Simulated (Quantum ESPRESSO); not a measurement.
# ZnS/Si(110) interfaces: a series in the in-plane cubic lattice constant, part 3 of 10

Wanted: a table for ZnS/Si(110) interfaces against the in-plane cubic lattice constant, and what can be fitted to it.

Quantum ESPRESSO 7.5; plane-wave DFT, PBE, GBRV ultrasoft pseudopotentials.

So far. Step 2 (Relaxing cell and ions, 5.41 Å):  The last row is no step: it is a fresh SCF in the final cell with a new plane-wave basis, +1 meV from the row before.

## (5) Relaxing cell and ions, 5.41 Å

System of this step: Si, held at a = 5.41 Å in the (110) plane. It takes space group Imma (No. 74, orthorhombic). The conventional cell has a = 3.825 Å, b = 3.901 Å, c = 5.410 Å, α = 90.00°, β = 90.00°, γ = 90.00°. Nearest to Si lie 4 Si at 2.34 to 2.37 Å.

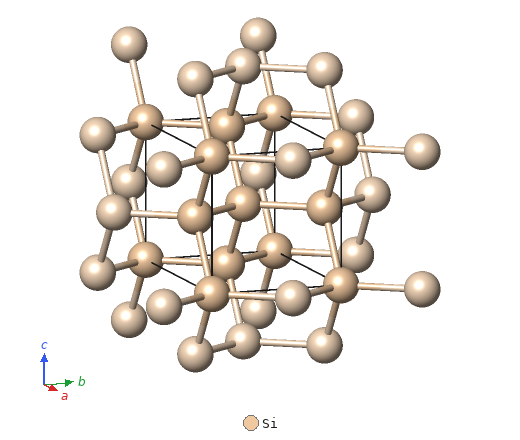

The cell of this step (silicon light orange). Some periodic images of atoms are drawn too.

Input file m0.relax.in:

```
&control
  prefix = 'm0.relax'
  outdir = './out'
  pseudo_dir = './pseudo'
  nstep = 70
  forc_conv_thr = 0.0004
  calculation = 'vc-relax'
/
&system
  ibrav = 0
  nat = 4
  ntyp = 1
  ecutwfc = 48
  ecutrho = 240
  occupations = 'smearing'
  smearing = 'fd'
  degauss = 0.002
/
&electrons
  conv_thr = 1e-09
  mixing_beta = 0.4
  electron_maxstep = 120
/
&ions
/
&cell
  cell_dofree = 'z'
  press_conv_thr = 0.4
/
ATOMIC_SPECIES
  Si  28.0850  si_pbe_v1.uspp.F.UPF
CELL_PARAMETERS angstrom
  5.41000000000000 0.00000000000000 0.00000000000000
  0.00000000000000 3.82544768621922 0.00000000000000
  0.00000000000000 0.00000000000000 3.90080900563774
ATOMIC_POSITIONS crystal
  Si  0.000000000000 0.000000000000 0.000000000000
  Si  0.250000000000 0.500000000000 0.000000000000
  Si  0.500000000000 0.500000000000 0.500000000000
  Si  0.750000000000 0.000000000000 0.500000000000
K_POINTS automatic
  3 4 4 0 0 0
```

Run with:

```bash
$ OMP_NUM_THREADS=1 mpirun -n 4 pw.x -nk 2 -in m0.relax.in > m0.relax.out
```

What it wrote:

```text
[banner, memory and clock lines left out]
Program PWSCF v.7.5 starts

          URL

     Found identity + ( -0.5000 -0.5000  0.5000) symmetry
     This is a supercell, fractional translations are disabled
     Message from routine setup:
     using ibrav=0 with symmetry is DISCOURAGED, use correct ibrav instead

     bravais-lattice index     =            0
     lattice parameter (alat)  =      10.2234  a.u.
     unit-cell volume          =     544.7921 (a.u.)^3
     number of atoms/cell      =            4
     number of atomic types    =            1
     number of electrons       =        16.00
     number of Kohn-Sham states=           12
     kinetic-energy cutoff     =      48.0000  Ry
     charge density cutoff     =     240.0000  Ry
     scf convergence threshold =      1.0E-09
     mixing beta               =       0.4000
     number of iterations used =            8  plain     mixing
     energy convergence thresh.=      1.0E-04
     force convergence thresh. =      4.0E-04
     press convergence thresh. =      4.0E-01
     Exchange-correlation= SLA  PW   PBE  PBE
                           (   1   4   3   4   0   0   0)
     nstep                     =           70

     celldm(1)=  10.223418  celldm(2)=   0.000000  celldm(3)=   0.000000
     celldm(4)=   0.000000  celldm(5)=   0.000000  celldm(6)=   0.000000

     crystal axes: (cart. coord. in units of alat)
               a(1) = (   1.000000   0.000000   0.000000 )
               a(2) = (   0.000000   0.707107   0.000000 )
               a(3) = (   0.000000   0.000000   0.721037 )

     reciprocal axes: (cart. coord. in units 2 pi/alat)
               b(1) = (  1.000000  0.000000  0.000000 )
               b(2) = (  0.000000  1.414214  0.000000 )
               b(3) = (  0.000000  0.000000  1.386892 )

     PseudoPot. # 1 for Si read from file:
     ./pseudo/si_pbe_v1.uspp.F.UPF
     Pseudo is Ultrasoft + core correction, Zval =  4.0
     Generated by new atomic code, or converted to UPF format
     Using radial grid of  899 points,  6 beta functions with:
                l(1) =   0
                l(2) =   0
                l(3) =   1
                l(4) =   1
                l(5) =   2
                l(6) =   2
     Q(r) pseudized with  8 coefficients,  rinner =    0.900   0.900   0.900
                                                       0.900   0.900

     atomic species   valence    mass     pseudopotential
     Si                4.00    28.08500     Si( 1.00)

      4 Sym. Ops. (no inversion) found

   Cartesian axes

     site n.     atom                  positions (alat units)
         1        Si     tau(   1) = (   0.0000000   0.0000000   0.0000000  )
         2        Si     tau(   2) = (   0.2500000   0.3535534   0.0000000  )
         3        Si     tau(   3) = (   0.5000000   0.3535534   0.3605184  )
         4        Si     tau(   4) = (   0.7500000   0.0000000   0.3605184  )

     number of k points=    18  Fermi-Dirac smearing, width (Ry)=  0.0020
                       cart. coord. in units 2pi/alat
        k(    1) = (   0.0000000   0.0000000   0.0000000), wk =   0.0416667
        k(    2) = (   0.0000000   0.0000000   0.3467229), wk =   0.0833333
        k(    3) = (   0.0000000   0.0000000  -0.6934459), wk =   0.0416667
        k(    4) = (   0.0000000   0.3535534   0.0000000), wk =   0.0833333
        k(    5) = (   0.0000000   0.3535534   0.3467229), wk =   0.1666667
        k(    6) = (   0.0000000   0.3535534  -0.6934459), wk =   0.0833333
        k(    7) = (   0.0000000  -0.7071068   0.0000000), wk =   0.0416667
        k(    8) = (   0.0000000  -0.7071068   0.3467229), wk =   0.0833333
        k(    9) = (   0.0000000  -0.7071068  -0.6934459), wk =   0.0416667
        k(   10) = (   0.3333333   0.0000000   0.0000000), wk =   0.0833333
        k(   11) = (   0.3333333   0.0000000   0.3467229), wk =   0.1666667
        k(   12) = (   0.3333333   0.0000000  -0.6934459), wk =   0.0833333
        k(   13) = (   0.3333333   0.3535534   0.0000000), wk =   0.1666667
        k(   14) = (   0.3333333   0.3535534   0.3467229), wk =   0.3333333
        k(   15) = (   0.3333333   0.3535534  -0.6934459), wk =   0.1666667
        k(   16) = (   0.3333333  -0.7071068   0.0000000), wk =   0.0833333
        k(   17) = (   0.3333333  -0.7071068   0.3467229), wk =   0.1666667
        k(   18) = (   0.3333333  -0.7071068  -0.6934459), wk =   0.0833333

     Dense  grid:    34265 G-vectors     FFT dimensions: (  54,  36,  40)

     Smooth grid:    24471 G-vectors     FFT dimensions: (  45,  32,  36)

     Initial potential from superposition of free atoms

     starting charge      15.9973, renormalised to      16.0000
     Starting wfcs are   16 randomized atomic wfcs

     per-process dynamical memory:    20.2 Mb

     Self-consistent Calculation

     iteration #  1     ecut=    48.00 Ry     beta= 0.40
     Davidson diagonalization with overlap
     ethr =  1.00E-02,  avg # of iterations =  3.2

     Threshold (ethr) on eigenvalues was too large:
     Diagonalizing with lowered threshold

     Davidson diagonalization with overlap
     ethr =  6.69E-04,  avg # of iterations =  1.3

     total energy              =     -38.38004231 Ry
     estimated scf accuracy    <       0.11404190 Ry

     iteration #  2     ecut=    48.00 Ry     beta= 0.40
     Davidson diagonalization with overlap
     ethr =  7.13E-04,  avg # of iterations =  1.0

     total energy              =     -38.37486528 Ry
     estimated scf accuracy    <       0.03303737 Ry

     iteration #  3     ecut=    48.00 Ry     beta= 0.40
     Davidson diagonalization with overlap
     ethr =  2.06E-04,  avg # of iterations =  2.7

     total energy              =     -38.37667455 Ry
     estimated scf accuracy    <       0.00048615 Ry

     iteration #  4     ecut=    48.00 Ry     beta= 0.40
     Davidson diagonalization with overlap
     ethr =  3.04E-06,  avg # of iterations =  5.4

     total energy              =     -38.37688619 Ry
     estimated scf accuracy    <       0.00001323 Ry

     iteration #  5     ecut=    48.00 Ry     beta= 0.40
     Davidson diagonalization with overlap
     ethr =  8.27E-08,  avg # of iterations =  4.5

     total energy              =     -38.37689789 Ry
     estimated scf accuracy    <       0.00000045 Ry

     iteration #  6     ecut=    48.00 Ry     beta= 0.40
     Davidson diagonalization with overlap
     ethr =  2.80E-09,  avg # of iterations =  3.1

     total energy              =     -38.37689806 Ry
     estimated scf accuracy    <       0.00000005 Ry

     iteration #  7     ecut=    48.00 Ry     beta= 0.40
[...]
k(   15) = (   0.3333333   0.3535534  -0.6933446), wk =   0.1666667
        k(   16) = (   0.3333333  -0.7071068   0.0000000), wk =   0.0833333
        k(   17) = (   0.3333333  -0.7071068   0.3466723), wk =   0.1666667
        k(   18) = (   0.3333333  -0.7071068  -0.6933446), wk =   0.0833333

     Dense  grid:    34265 G-vectors     FFT dimensions: (  54,  36,  40)

     Smooth grid:    24475 G-vectors     FFT dimensions: (  45,  32,  36)

     Initial potential from superposition of free atoms

     starting charge      15.9973, renormalised to      16.0000
     Starting wfcs are   16 randomized atomic wfcs

     per-process dynamical memory:    45.2 Mb

     Self-consistent Calculation

     iteration #  1     ecut=    48.00 Ry     beta= 0.40
     Davidson diagonalization with overlap
     c_bands:  1 eigenvalues not converged
     ethr =  1.00E-06,  avg # of iterations = 14.6

     total energy              =     -38.38057064 Ry
     estimated scf accuracy    <       0.11610295 Ry

     iteration #  2     ecut=    48.00 Ry     beta= 0.40
     Davidson diagonalization with overlap
     ethr =  7.26E-04,  avg # of iterations =  1.0

     total energy              =     -38.37533468 Ry
     estimated scf accuracy    <       0.03273429 Ry

     iteration #  3     ecut=    48.00 Ry     beta= 0.40
     Davidson diagonalization with overlap
     ethr =  2.05E-04,  avg # of iterations =  1.0

     total energy              =     -38.37695185 Ry
     estimated scf accuracy    <       0.00047067 Ry

     iteration #  4     ecut=    48.00 Ry     beta= 0.40
     Davidson diagonalization with overlap
     ethr =  2.94E-06,  avg # of iterations =  3.4

     total energy              =     -38.37708652 Ry
     estimated scf accuracy    <       0.00000282 Ry

     iteration #  5     ecut=    48.00 Ry     beta= 0.40
     Davidson diagonalization with overlap
     ethr =  1.77E-08,  avg # of iterations =  3.7

     total energy              =     -38.37708979 Ry
     estimated scf accuracy    <       0.00000067 Ry

     iteration #  6     ecut=    48.00 Ry     beta= 0.40
     Davidson diagonalization with overlap
     ethr =  4.21E-09,  avg # of iterations =  2.0

     total energy              =     -38.37708992 Ry
     estimated scf accuracy    <       0.00000005 Ry

     iteration #  7     ecut=    48.00 Ry     beta= 0.40
     Davidson diagonalization with overlap
     ethr =  3.23E-10,  avg # of iterations =  2.9

     total energy              =     -38.37708994 Ry
     estimated scf accuracy    <       0.00000002 Ry

     iteration #  8     ecut=    48.00 Ry     beta= 0.40
     Davidson diagonalization with overlap
     ethr =  1.39E-10,  avg # of iterations =  1.9

     total energy              =     -38.37708994 Ry
     estimated scf accuracy    <          1.6E-10 Ry

     iteration #  9     ecut=    48.00 Ry     beta= 0.40
     Davidson diagonalization with overlap
     ethr =  9.80E-13,  avg # of iterations =  4.7

     total energy              =     -38.37708994 Ry
     estimated scf accuracy    <          8.0E-11 Ry

     iteration # 10     ecut=    48.00 Ry     beta= 0.40
     Davidson diagonalization with overlap
     ethr =  4.97E-13,  avg # of iterations =  2.1

     End of self-consistent calculation

          k = 0.0000 0.0000 0.0000 (  3033 PWs)   bands (ev):

    -5.7838  -1.6716  -1.5923   3.1177   3.3670   6.0150   6.1632   6.1873
     6.6541   6.9397   8.5850   8.6052

          k = 0.0000 0.0000 0.3467 (  3054 PWs)   bands (ev):

    -5.2625  -2.1396  -1.0204   1.8302   3.3889   3.7780   4.4980   5.8706
     7.4140   9.2364   9.3446   9.5487

          k = 0.0000 0.0000-0.6933 (  3076 PWs)   bands (ev):

    -3.8101  -3.8101   0.6734   0.6734   2.4179   2.4179   4.8389   4.8389
     8.6110   8.6110  10.9559  10.9559

          k = 0.0000 0.3536 0.0000 (  3050 PWs)   bands (ev):

    -5.2377  -2.0054  -1.0772   1.8924   3.4972   3.5520   4.5822   5.7216
     7.1525   8.9463   9.1517   9.4769

          k = 0.0000 0.3536 0.3467 (  3052 PWs)   bands (ev):

    -4.7151  -1.5582  -1.4461   2.2844   2.3248   2.5811   4.2543   4.2754
     7.2870   9.2522  10.2142  10.4680

          k = 0.0000 0.3536-0.6933 (  3056 PWs)   bands (ev):

    -3.2553  -3.2553   0.1896   0.1896   2.8120   2.8120   3.3842   3.3842
     8.1164   8.1164   8.8434   8.8434

          k = 0.0000-0.7071 0.0000 (  3056 PWs)   bands (ev):

    -3.7163  -3.7163   0.6820   0.6820   2.4517   2.4517   4.6691   4.6691
     8.4008   8.4008  10.8345  10.8345

          k = 0.0000-0.7071 0.3467 (  3060 PWs)   bands (ev):

    -3.1860  -3.1860   0.1397   0.1397   2.8239   2.8239   3.3868   3.3868
     8.0727   8.0727   8.7273   8.7273

          k = 0.0000-0.7071-0.6933 (  3080 PWs)   bands (ev):

    -1.6872  -1.6872  -1.6872  -1.6872   3.3143   3.3143   3.3143   3.3143
     6.8745   6.8745   6.8745   6.8745

          k = 0.3333 0.0000 0.0000 (  3064 PWs)   bands (ev):

    -5.2978  -3.8734   1.1618   3.5581   3.8008   4.1121   4.8002   5.0182
     6.7915   7.7838   8.1229  10.3992

          k = 0.3333 0.0000 0.3467 (  3058 PWs)   bands (ev):

    -4.8031  -3.5094   0.0642   1.6606   3.1682   4.1630   5.1535   5.3206
     7.9346   8.2519   9.4300   9.9310

          k = 0.3333 0.0000-0.6933 (  3044 PWs)   bands (ev):

    -3.6052  -3.6052  -0.5442  -0.5442   4.3121   4.3121   4.9350   4.9350
     8.2647   8.2647   9.5600   9.5600

          k = 0.3333 0.3536 0.0000 (  3056 PWs)   bands (ev):

    -4.7765  -3.4698   0.1566   1.7870   3.1454   3.9448   4.9650   5.2570
     7.7268   8.0929   9.5450   9.7970

          k = 0.3333 0.3536 0.3467 (  3064 PWs)   bands (ev):

    -4.2771  -3.0649  -0.0875   1.4315   1.9870   3.0402   4.0963   4.8672
     8.6537   9.3718   9.5208  10.6191

          k = 0.3333 0.3536-0.6933 (  3068 PWs)   bands (ev):

    -3.0579  -3.0579  -0.4357  -0.4357   2.6368   2.6368   4.0441   4.0441
     7.9943   7.9943  11.0073  11.0073

          k = 0.3333-0.7071 0.0000 (  3050 PWs)   bands (ev):

    -3.5084  -3.5084  -0.5129  -0.5129   4.2851   4.2851   4.7673   4.7673
     8.0185   8.0185   9.5465   9.5474

          k = 0.3333-0.7071 0.3467 (  3060 PWs)   bands (ev):

    -2.9862  -2.9862  -0.4488  -0.4488   2.6010   2.6010   3.9966   3.9966
     7.9789   7.9789  10.9408  10.9408

          k = 0.3333-0.7071-0.6933 (  3076 PWs)   bands (ev):

    -1.5657  -1.5657  -1.5657  -1.5657   2.5103   2.5103   2.5103   2.5103
     8.9311   8.9311   8.9311   8.9311

     the Fermi energy is     6.4252 ev

!    total energy              =     -38.37708994 Ry
     estimated scf accuracy    <          2.7E-13 Ry
     smearing contrib. (-TS)   =      -0.00000037 Ry
     internal energy E=F+TS    =     -38.37708957 Ry

     The total energy is F=E-TS. E is the sum of the following terms:
     one-electron contribution =      10.09354332 Ry
     hartree contribution      =       2.26170863 Ry
     xc contribution           =     -17.22954357 Ry
     ewald contribution        =     -33.50279795 Ry

     convergence has been achieved in  10 iterations

     Forces acting on atoms (cartesian axes, Ry/au):

     atom    1 type  1   force =     0.00000377    0.00000000    0.00000000
     atom    2 type  1   force =    -0.00000377    0.00000000    0.00000000
     atom    3 type  1   force =     0.00000377    0.00000000    0.00000000
     atom    4 type  1   force =    -0.00000377    0.00000000    0.00000000

     Total force =     0.000008     Total SCF correction =     0.000000

     Computing stress (Cartesian axis) and pressure

          total   stress  (Ry/bohr**3)                   (kbar)     P=       13.29
   0.00006409   0.00000000   0.00000000            9.43        0.00        0.00
   0.00000000   0.00020681   0.00000000            0.00       30.42        0.00
   0.00000000   0.00000000   0.00000004            0.00        0.00        0.01

     XML data file, charge density, pseudopotentials, collected wavefunctions

                                        0.00s GPU  (    1689 calls)
```

Elapsed: 20 s, on 4 MPI ranks of Arm Neoverse V1, shared host; peak memory 0.32 GiB.

Relaxation path:

```csv
step,energy less that of the first step (eV),largest force (eV/Å),volume (Å³)
1,0.0000,0.1866,80.73
2,-0.0021,0.0768,80.66
3,-0.0026,0.0047,80.66
4,-0.0026,0.0007,80.68
5,-0.0026,0.0003,80.72
6,-0.0026,0.0001,80.74
7,-0.0026,0.0001,80.74
```

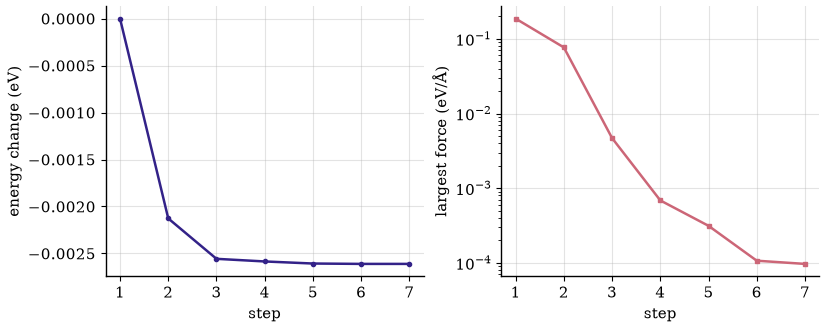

Energy and largest force along the relaxation.

```csv
cell as run,before,after,change
a (Å),5.410,5.410,+0.0 %
b (Å),3.825,3.825,-0.0 %
c (Å),3.901,3.901,+0.0 %
volume (Å³/atom),20.18,20.19,+0.0 %
```

The relaxed structure:

```cif
data_structure
_symmetry_space_group_name_H-M 'P 1'
_symmetry_Int_Tables_number 1
_cell_length_a 5.4100
_cell_length_b 3.8254
_cell_length_c 3.9014
_cell_angle_alpha 90.000
_cell_angle_beta 90.000
_cell_angle_gamma 90.000
_cell_volume 80.74
loop_
_atom_site_label
_atom_site_type_symbol
_atom_site_fract_x
_atom_site_fract_y
_atom_site_fract_z
_atom_site_occupancy
Si1 Si 0.99870 0.00000 0.00000 1
Si2 Si 0.25130 0.50000 0.00000 1
Si3 Si 0.49870 0.50000 0.50000 1
Si4 Si 0.75130 0.00000 0.50000 1
```

 The last row is no step: it is a fresh SCF in the final cell with a new plane-wave basis, +0 meV from the row before.

Numbers from this step:

| Item | Value |
| --- | --- |
| free energy | -522.1469 eV |
| Fermi energy | 6.425 eV |

(Continued in part 4 of 10.)

[Logs are printed without paths, hosts, clocks, repeated set-up lines and the standing remarks that a program may print on its own settings, such as how far it seeks lower states.]

[Hosts, paths, dates, database ids (printed as entryN), source tags and the programs' standing remarks are cut or masked in the printed files.]

[Maps of the electrostatic potential energy from the unnamed code leave out the sawtooth potential of an applied field or a dipole correction, so their vacuum need not be flat; planar profiles and work functions include it.]
